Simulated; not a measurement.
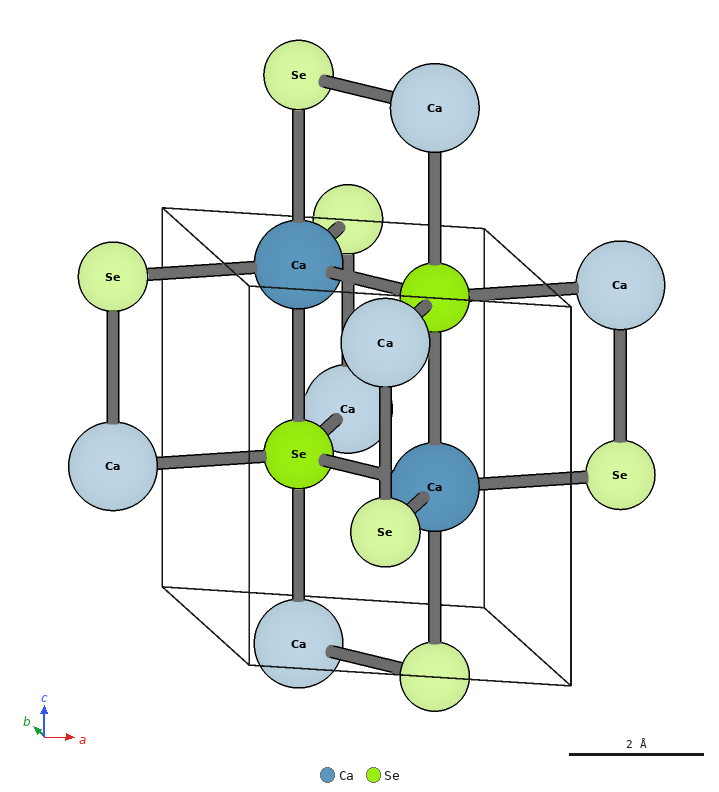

An orthographic ball-and-stick view of the structure, slightly off an axis. The simulation cell is drawn as a box. Bonds that leave the box are completed with the atoms at their other ends, in fainter colours.

The calculation's input:
```yaml
crystal:
  lattice:
    - [5.005596584, 0.0, 0.0]
    - [-2.502798292, 4.3349738028, 0.0]
    - [0.0, 0.0, 5.8757325198]
  atoms:
    - { symbol: Ca, position: [0.3333333333, 0.6666666667, -0.062499279] }
    - { symbol: Ca, position: [0.6666666667, 0.3333333333, 0.437500721] }
    - { symbol: Se, position: [0.3333333333, 0.6666666667, 0.437499279] }
    - { symbol: Se, position: [0.6666666667, 0.3333333333, 0.937499279] }
kpoints:
  mp_grid: { grid: [6, 6, 2] }
hamiltonian:
  xc: hse06
scf:
  occupations: { method: fixed }
  n_extra_bands: 5
output:
  forces: true
  stress: true
  eigenvalues: true
```
Run as:
```sh
dft run input.yaml --threads 4 --pin off --max-ram 3686MiB --backend cpu --events-out ev --progress --plain --runs-dir out
```

All computed values are from DFT, HSE06, plane waves, PAW. Settings: a basis cut at 420 eV, 6×6×2 k-mesh, no spin polarisation.

Predict the gap.

An insulator at this level, with a gap of 3.42 eV, direct.

How far is the cell from zero pressure?

The computed pressure is 0.4 GPa (compressed: it would expand).

Starting structure: a structure type filled with these elements by a generator (whether the compound takes this form wasn't checked). Earlier steps of the study, as a rule a relaxation of our own, may have changed the cell and positions, so they can lie some per cent off the listed ones. It went into a calculation with the program.

The HSE06 single point behind this (4 atoms in its input) needed 47 s of wall time on 4 threads of Arm Neoverse N1, with a peak memory of 2.1 GiB. The host was shared, so the time is rough. The program was a development build.
